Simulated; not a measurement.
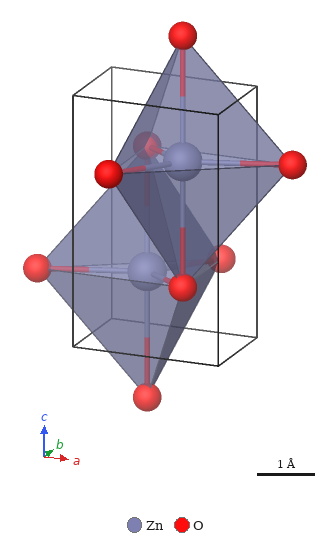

**Figure 1.** The structure (polyhedral view of the cell of the calculation, seen slightly off an axis; polyhedra are completed across the faces of the cell).

ZnO: Wannier-function calculation

ZnO (P6₃/mmc, 4 atoms in the cell), computed with maximally localised Wannier functions of r2SCAN bands, plane waves, PAW, no spin polarisation.

The structure was built on a prototype by a generator. The geometry comes from this level: r2SCAN. It belongs to a series of runs on one base structure; here: metal d.

**Output**
```
scf.n_extra_bands = 6 over 18 filled bands (N_el = 36.0): the run solves 24 bands
Engine: dft, aarch64-unknown-linux-gnu
Pseudopotentials: kind: paw
Pseudopotential: Zn, paw, valence charge 12, recommended cutoff 500 eV (meta_gga), Zn.paw
Pseudopotential: O, paw, valence charge 6, recommended cutoff 500 eV (meta_gga), O.paw
Functional definition: r2SCAN
  parameter k0 = 0.174
  parameter k1 = 0.065
  parameter a1 = 4.9479
  exchange = r2scan_x(k0 = k0, k1 = k1, a1 = a1)
  correlation = r2scan_c
Crystal: 4 atoms, lattice volume = 45.263 Å³
Basis set: ecut = 500 eV, 1181 PW (Γ), exchange–correlation on 100×100×144 points (64 copies of the dense FFT grid, shifted against one another)
Bands: 24, of which v1, the nominal top of the filled ones, is band 18 counted from 1 (17 counted from 0)
Symmetry: 24 space group operations
Space group: P63/mmc (ITA 194), of the structure as read, at distance tolerance 3.6e-5 Å
k-points: 21 of 144
Non-local potential: Zn, projectors of the file, l = 0: 2, l = 1: 2, l = 2: 3, l = 3: 1
Non-local potential: O, projectors of the file, l = 0: 2, l = 1: 2, l = 2: 1
PAW form: soft (Blöchl's): semilocal exchange-correlation on the pseudo side does not see the compensation charge
PAW frozen core: Zn, regenerated for the run's functional (the file was generated under x = pbe(κ = 0.804, μ = 0.2195149727645171), c = pbe(β = 0.06672455060314922))
PAW frozen core: O, regenerated for the run's functional (the file was generated under x = pbe(κ = 0.804, μ = 0.2195149727645171), c = pbe(β = 0.06672455060314922))
PAW one-centre angular grid: Zn, 590 points (default); XC on 261 of its mesh's 2673 points in the sphere
PAW one-centre angular grid: O, 302 points (default); XC on 160 Gauss nodes
Initial density: superposition of atomic densities (neutral atoms: chi_scale 0, normalization atom), corrected by the library's trained network
Initial wavefunctions: pseudopotential atomic-orbital guess
Functional: x = r2scan, c = r2scan; τ floored in thin density (d = 2e-4 eV/Å³)
SCF iter   1: F=—  HF=-7789.598752 eV  |F-HF|=—  |Δ(HF+E_count)|=         —  Δρ=2.20e-2  dr2=1.07e-1  dr2_τ=9.94e-2  ethr=1.77e-3  ⟨swp⟩=5.0  Hψ=1963  notcnv=0  defer=76
preconditioner: auto → Resta (q_TF=auto, 2.626 Å⁻¹)  ε∞=5.7  [insulator: Δε(μ)=1.610 eV  Ē_g=15.302 eV  n_scr=20 (ndim 8)  ℏωp=33.1 eV  f_vac=0.059  ε∞_Penn≈5.7]
SCF iter   2: F=—  HF=-7789.619960 eV  |F-HF|=—  |Δ(HF+E_count)|=   2.12e-2  Δρ=5.54e-3  dr2=1.10e-2  dr2_τ=7.75e-4  ethr=2.98e-4  ⟨swp⟩=2.0  Hψ=1054  notcnv=0  defer=80
SCF iter   3: F=—  HF=-7789.617162 eV  |F-HF|=—  |Δ(HF+E_count)|=   2.80e-3  Δρ=5.13e-3  dr2=5.94e-3  dr2_τ=2.51e-4  ethr=3.06e-5  ⟨swp⟩=2.0  Hψ=838  notcnv=0  defer=84
SCF iter   4: F=—  HF=-7789.615800 eV  |F-HF|=—  |Δ(HF+E_count)|=   1.36e-3  Δρ=6.02e-4  dr2=1.38e-4  dr2_τ=3.30e-5  ethr=1.65e-5  ⟨swp⟩=2.6  Hψ=784  notcnv=0  defer=84
SCF iter   5: F=—  HF=-7789.615875 eV  |F-HF|=—  |Δ(HF+E_count)|=   7.42e-5  Δρ=3.21e-4  dr2=2.88e-5  dr2_τ=2.19e-6  ethr=3.82e-7  ⟨swp⟩=2.4  Hψ=819  notcnv=0  defer=53
SCF iter   6: F=—  HF=-7789.615902 eV  |F-HF|=—  |Δ(HF+E_count)|=   2.76e-5  Δρ=5.33e-5  dr2=1.84e-6  dr2_τ=2.92e-8  ethr=8.00e-8  ⟨swp⟩=2.1  Hψ=746  notcnv=0  defer=39
SCF iter   7: F=—  HF=-7789.615902 eV  |F-HF|=—  |Δ(HF+E_count)|=   2.54e-7  Δρ=1.86e-5  dr2=1.55e-7  dr2_τ=7.66e-9  ethr=5.12e-9  ⟨swp⟩=2.6  Hψ=829  notcnv=0  defer=39
SCF iter   8: F=-7789.615902 eV  HF=-7789.615902 eV  |F-HF|=5.20e-8  |Δ(HF+E_count)|=   2.33e-8  Δρ=1.27e-5  dr2=6.91e-8  dr2_τ=5.25e-9  ethr=2.78e-10  ⟨swp⟩=7.3  Hψ=1954  notcnv=0
SCF 1 converged in 8 iterations: F = -7789.615902 eV  dr2 = 6.91e-8
  greatest PAW one-centre occupation: 0.991 electrons in one spin orbital (limit 2), on the Zn atom at site 1 (counted from 0), in its partial waves of l = 2
```

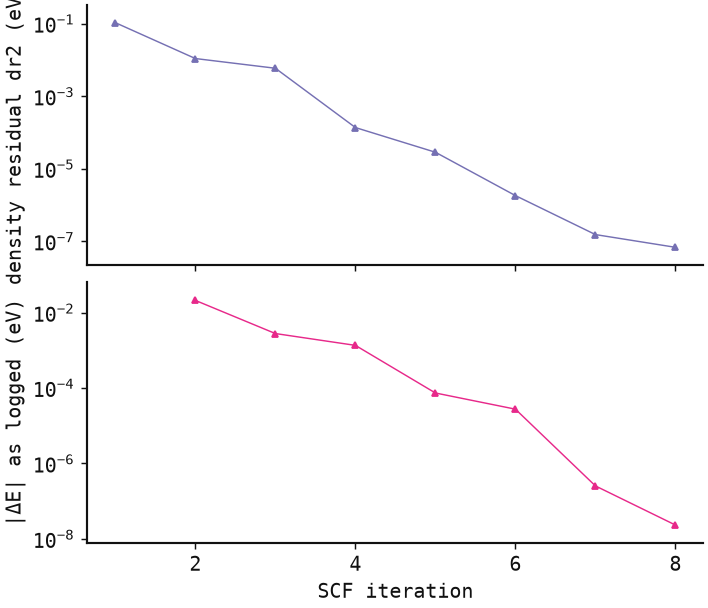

**Figure 2.** Convergence of the self-consistent field: density residual dr2 and size of the energy change against the SCF iteration. The residual falls at every step.

```
NSCF: frozen V_eff on 93 k-points
NSCF: frozen V_eff on 25 k-points
the Wannier pass solved 25 of the 144 points of its mesh, and has the states at the others by symmetry: states obtained by the crystal's operations at points that were solved too leave a residual of 3.33e-13 eV (read by the count's bands and the next), within 5.56e-6 eV
SCF converged after 8 iterations
Free energy (F): -7789.615902 eV
Harris-Foulkes:  -7789.615902 eV  (|F-HF|=5.20e-8)
Internal energy: -7789.615902 eV  (E = F + TS)
E sigma→0 (E₀):  -7789.615902 eV
Fermi energy:    7.427802 eV
--- Per-component energies (eV) ---
  E_band       = 70.213037
  E_kinetic    = 613.509428
  E_local      = -3920.498543  (includes V_loc(G=0)·N_el)
  E_nonlocal   = 1344.140774
  E_hartree    = 1621.235716
  E_xc         = -392.808100
  E_vxc        = -315.670898  (∫ρ·V_xc dr)
  E_paw        = -4030.859446  (= ΣΔE_a)
  E_vpaw       = -912.735417  (= ΣTr[D̂ρ^β])
  E_aug_tail   = 0.001785  (compensation charges beyond the density's cutoff)
  E_vtau       = 19.004257  (kinetic-family band-sum trace: ∫τ·v_τ [+ j·A + Jᵃ·Aᵃ] dr)
  E_ewald      = -3023.908398
  E_core_change = -0.429119  (= ΣΔE_core)
  E_smearing   = -0.000000  (= −TS)
  E_closure    = 0.000000  (closes the sum)
  Σ components = -7789.615902   (vs F -7789.615902, Δ=0.00e0)
--- Band table (eV; the first three rows and the last of 21) ---
  k-point 0: bands = ["-11.6625", "-10.5059", "1.5440", "1.5440", "1.6625", "1.6625", "2.3943", "2.7868", "2.7868", "2.9161", "3.1742", "3.1742", "3.5559", "6.4573", "6.6512", "6.6512", "7.3982", "7.3982", "8.9152", "13.0931", "18.1412", "19.6993", "19.6993", "21.6380"]
  k-point 1: bands = ["-11.4913", "-10.6698", "1.5194", "1.5194", "1.5946", "1.5946", "1.9079", "2.5110", "2.8914", "2.8914", "3.1567", "3.1567", "4.3565", "5.8690", "6.7911", "6.7911", "7.3234", "7.3234", "10.2807", "13.1777", "18.1643", "19.6044", "19.6044", "20.8375"]
  k-point 2: bands = ["-11.0773", "-11.0773", "1.5146", "1.5146", "1.5146", "1.5146", "1.8891", "1.8891", "3.0636", "3.0636", "3.0636", "3.0636", "5.2158", "5.2158", "7.0901", "7.0901", "7.0901", "7.0901", "12.2957", "12.2957", "19.8516", "19.8516", "19.8544", "19.8544"]
  k-point 20: bands = ["-10.6757", "-10.6757", "1.2980", "1.2980", "2.0917", "2.0917", "2.3288", "2.3288", "2.8471", "2.8471", "3.3664", "3.3664", "3.9613", "3.9613", "4.2404", "4.2404", "7.4278", "7.4278", "16.3813", "16.3813", "16.4610", "16.4610", "17.3190", "17.3190"]
Wannier search: line search 1 of at most 3000: gauge-dependent spread (as the search counts it) 0.2996584 Å², largest recent change 1.6e-2 Å² and fall left 6.5e-5 Å² against conv_tol 1.0e-8 Å², 0 stops escaped
```

**File v_z.tsv**
```
# z_ang	v_es[eV]	v_tot[eV]
# format = dft-planar-average/11
# xc	r2scan
# density_cutoff_ev	2000
# datasets	Zn=:simpson_from_first_knot:soft:shift=0	O=:simpson_from_first_knot:soft:shift=0
# lattice	3.416533454	0.000000000	0.000000000
# lattice	-1.708266727	2.958804764	0.000000000
# lattice	0.000000000	0.000000000	4.477567681
# sites	4
# site	30	0.000000000	1.972536509	1.119391920
# site	30	1.708266727	0.986268255	3.358175761
# site	8	1.708266727	0.986268255	1.119391920
# site	8	0.000000000	1.972536509	3.358175761
0.000000	1.047127e1	2.901709e0
0.124377	1.029320e1	2.472651e0
0.248754	9.528068e0	1.150914e0
0.373131	8.122518e0	-1.193275e0
0.497508	5.889249e0	-4.749039e0
0.621884	3.095553e0	-8.925387e0
0.746261	4.418423e-1	-1.295169e1
0.870638	-1.776145e0	-1.623133e1
0.995015	-3.274711e0	-1.830174e1
1.119392	-3.805033e0	-1.902167e1
1.243769	-3.274711e0	-1.830174e1
1.368146	-1.776145e0	-1.623133e1
1.492523	4.418423e-1	-1.295169e1
1.616899	3.095553e0	-8.925387e0
1.741276	5.889249e0	-4.749039e0
1.865653	8.122518e0	-1.193275e0
1.990030	9.528068e0	1.150914e0
2.114407	1.029320e1	2.472651e0
2.238784	1.047127e1	2.901709e0
2.363161	1.029320e1	2.472651e0
2.487538	9.528068e0	1.150914e0
2.611914	8.122518e0	-1.193275e0
2.736291	5.889249e0	-4.749039e0
2.860668	3.095553e0	-8.925387e0
2.985045	4.418423e-1	-1.295169e1
3.109422	-1.776145e0	-1.623133e1
3.233799	-3.274711e0	-1.830174e1
3.358176	-3.805033e0	-1.902167e1
3.482553	-3.274711e0	-1.830174e1
3.606930	-1.776145e0	-1.623133e1
3.731306	4.418423e-1	-1.295169e1
3.855683	3.095553e0	-8.925387e0
3.980060	5.889249e0	-4.749039e0
4.104437	8.122518e0	-1.193275e0
4.228814	9.528068e0	1.150914e0
4.353191	1.029320e1	2.472651e0
```

**File wannier.spreads.toml**
```
omega_i_ang2 = 8.068668885299623
omega_d_ang2 = 0.02781243738076668
omega_od_ang2 = 0.23259377388712874
omega_total_ang2 = 8.329075096567518
least_projectability = 0.8454424175535965
b_vectors_match_mmn = true
n_iter = 35
converged = true
rejected_fitted_steps = 3

[[wannier]]
r = [0.014756912406143968, 1.9889203101763666, 1.1193919202030127]
spread = 0.6908875372608332

[[wannier]]
r = [1.722990895221103, 0.9698546712135325, 3.3581757606013056]
spread = 0.6908875564575983

[[wannier]]
r = [1.6934357852799375, 1.0026708103611808, 3.358175760599362]
spread = 0.6908951526745835

[[wannier]]
r = [-0.014863728579839464, 1.9561633087915222, 1.1193919201890243]
spread = 0.6908951718614613

[[wannier]]
r = [-0.09301092794996582, 1.9188352293570479, 1.1193919201937421]
spread = 0.9275713899849443

[[wannier]]
r = [1.6152557956241194, 1.0399695483386016, 3.358175760600681]
spread = 0.9275714144314655

[[wannier]]
r = [1.70826960835908, 0.8788617659833702, 3.358175760599378]
spread = 0.9275863895389538

[[wannier]]
r = [0.000002880532492408232, 2.0799430214149, 1.1193919202047733]
spread = 0.9275864486341989

[[wannier]]
r = [0.0930212619386215, 1.9188325881474948, 1.1193919202000568]
spread = 0.927597000538932

[[wannier]]
r = [1.801287996070562, 1.0399721906727515, 3.358175760601385]
spread = 0.9275970351838403

[[curvature_check]]
after_line_search = 11
omega_tilde_before_ang2 = 0.2891077282038956
krylov_steps = 43
lowest_ritz_value_ang2 = -0.05587733848031488
residual_ang2 = 1.0879822798435008e-17
settled = true
first_negative_step = 3
curvature_along_ang2 = -0.055868783199620645
angle_rad = 0.8057776467612939
omega_tilde_after_ang2 = 0.2707999711778239
outcome = "escaped"

[[curvature_check]]
after_line_search = 23
omega_tilde_before_ang2 = 0.260406455643596
krylov_steps = 33
lowest_ritz_value_ang2 = -1.974472269649292e-6
residual_ang2 = 2.5427561835704866e-17
settled = true
first_negative_step = 9
curvature_along_ang2 = -1.9744722696492923e-6
angle_rad = 0.15331636637972362
omega_tilde_after_ang2 = 0.26040640341575216
outcome = "escaped"

[[curvature_check]]
after_line_search = 35
omega_tilde_before_ang2 = 0.2604062112678954
krylov_steps = 32
lowest_ritz_value_ang2 = -4.2721097491438296e-9
residual_ang2 = 6.063017731088608e-17
settled = true
first_negative_step = 18
curvature_along_ang2 = -4.27210974914383e-9
angle_rad = 0.0
omega_tilde_lowest_ang2 = 0.2604062112678954
outcome = "no-descent"
```

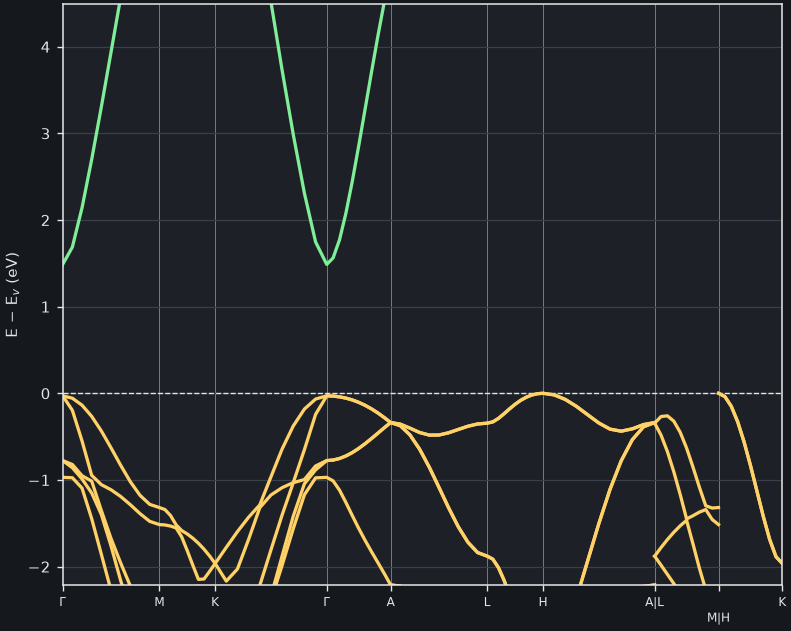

**Figure 3.** Band structure along Γ–M–K–Γ–A–L–H–A|L–M|H–K, with energies from the valence-band top. There is a gap of 1.49 eV on this path.

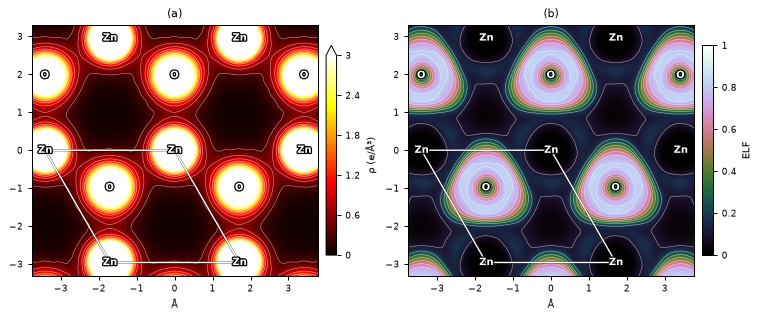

**Figure 4.** (a) valence electron density; (b) electron localisation function on the (001) plane of the conventional cell. Atoms in the plane: Zn and O. Zn–O (1.97 Å): ρ is about 0.59 e/Å³ halfway; the ELF is about 0.25 at the midpoint. Away from the nuclei the density in this plane falls to 0.03 e/Å³ at its lowest. The plotted fields are those of the smooth pseudo-waves, so they aren't physical inside the PAW spheres.

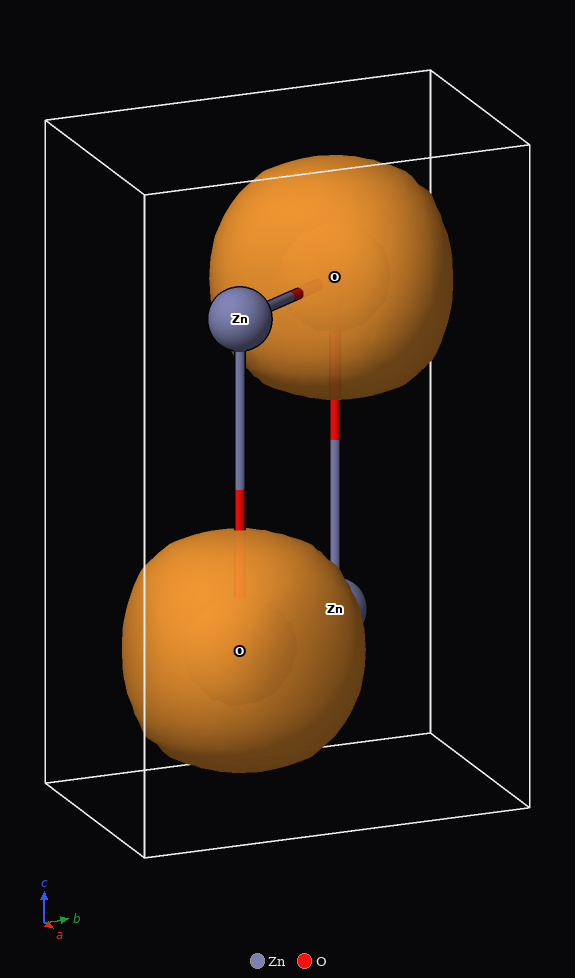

**Figure 5.** Isosurface of the ELF at 0.7 (orange), seen slightly off an axis. Only the valence region is drawn (cores and ρ < 0.01 e/Å³ removed). Sticks mark near contacts. The outline is the cell set on symmetry axes. Along the contacts the grid gives the following. Zn–O (1.97 Å): the ELF is about 0.25 at the midpoint.

This output came from the following input.

**Input**
```yaml
crystal:
  lattice:
    - [3.4165334536, 0.0, 0.0]
    - [-1.7082667268, 2.9588047637, 0.0]
    - [0.0, 0.0, 4.4775676808]
  atoms:
    - { symbol: Zn, position: [0.3333333333, 0.6666666667, 0.25] }
    - { symbol: Zn, position: [0.6666666667, 0.3333333333, 0.75] }
    - { symbol: O, position: [0.6666666667, 0.3333333333, 0.25] }
    - { symbol: O, position: [0.3333333333, 0.6666666667, 0.75] }
kpoints:
  mp_grid: { grid: [6, 6, 4] }
  band_path:
    path:
      - [[0.0, 0.0, 0.0], [0.5, -1.102975153964e-17, 0.0], [0.3333333333333, 0.3333333333333, 0.0], [0.0, 0.0, 0.0], [0.0, 0.0, 0.5], [0.5, -1.102975153964e-17, 0.5], [0.3333333333333, 0.3333333333333, 0.5], [0.0, 0.0, 0.5]]
      - [[0.5, -1.102975153964e-17, 0.5], [0.5, -1.102975153964e-17, 0.0]]
      - [[0.3333333333333, 0.3333333333333, 0.5], [0.3333333333333, 0.3333333333333, 0.0]]
    npoints: 10
hamiltonian:
  xc: r2scan
scf:
  occupations: { method: fixed }
  n_extra_bands: 6
output:
  forces: false
  stress: false
  eigenvalues: true
  wannier:
    kmesh: [6, 6, 4]
    projections: [{ species: Zn, l: d, shell: 3 }]
    minimise: true
    write_hr: true
    conv_tol: 1.0e-08
    max_iter: 3000
  write_density: true
  write_potential: true
  elf: true
  volumetric_format: npy
```

**File wannier.win**
```
! dft wannier90 interface
! projections by site (counted from 0) and shell: 0 3D, 1 3D
! states of the run's bands (counted from 1): combinations of 3-18
! their least projectability: 0.8454
num_bands = 10
num_wann  = 10
num_iter  = 2000
conv_tol = 1e-8
conv_window = 5
guiding_centres = true
write_hr = true

begin unit_cell_cart
Ang
        3.416533453601742                      0.0                      0.0
       -1.708266726800871       2.9588047636984913                      0.0
                      0.0                      0.0             4.4775676808
end unit_cell_cart

begin atoms_frac
Zn        0.3333333333333333       0.6666666666666666                     0.25
Zn        0.6666666666666666       0.3333333333333333                     0.75
O         0.6666666666666666       0.3333333333333333                     0.25
O         0.3333333333333333       0.6666666666666666                     0.75
end atoms_frac

mp_grid = 6 6 4
```

Command:
```bash
dft run input.yaml --threads 4 --pin off --max-ram 3686MiB --backend cpu --events-out ev --progress --plain --runs-dir out
```

**Key numbers**

```json
{"quantity": "outcome", "value": "converged"}
{"quantity": "space group (tolerance 0.01 Å)", "value": "P6₃/mmc (194)"}
{"quantity": "electrons treated", "value": "36"}
{"quantity": "free energy", "value": "−7789.6159 eV"}
{"quantity": "total spread of the Wannier functions", "value": "8.329 Å²"}
{"quantity": "Fermi energy", "value": "7.428 eV"}
{"quantity": "gap on the k-point mesh", "value": "1.49 eV"}
{"quantity": "hardware", "value": "4 threads of Arm Neoverse V1, 24 GiB of memory available, shared host"}
{"quantity": "wall time", "value": "3.5 s (CPU time 12 s)"}
{"quantity": "peak memory", "value": "0.4 GiB"}
```
